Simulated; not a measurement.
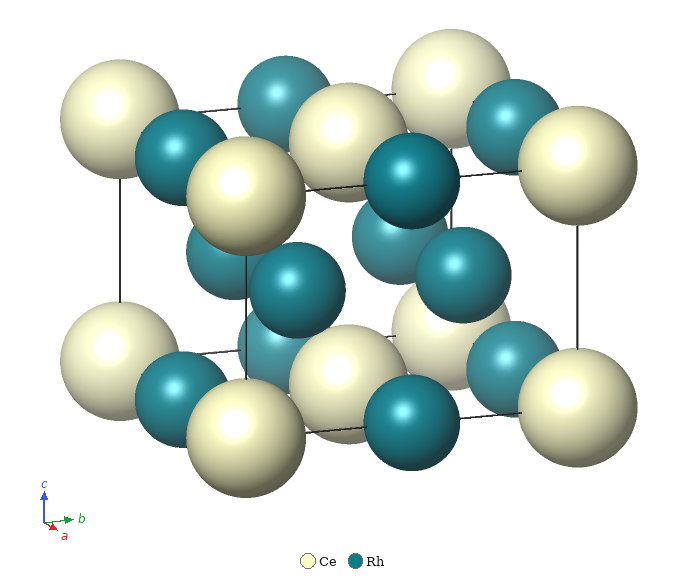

Spheres-only representation of a periodic structure, projected slightly off an axis. The conventional unit cell is drawn as a box.

Cell dimensions are a = 5.60 Å, b = 5.71 Å, c = 4.00 Å, α = 90.00°, β = 90.00°, γ = 90.00°.

Q: Determine the stoichiometry.

A: CeRh3. The cell holds 2 Ce, 6 Rh, counting shared atoms by their share.

Q: Identify the Bravais lattice.

A: Base-centred orthorhombic.

Q: Identify the space group.

A: Cmmm (No. 65), with Ce on 2a, Rh on 4f and Rh on 2b.

The model was built from a structure type known for this compound. The cell was then strained or its atoms displaced on purpose. It was run through an electronic-structure code as a DFT input.

Timing: the PBEsol single point behind this (4 atoms in its input) took 32 s on 4 threads (processor not recorded). The program was a development build.
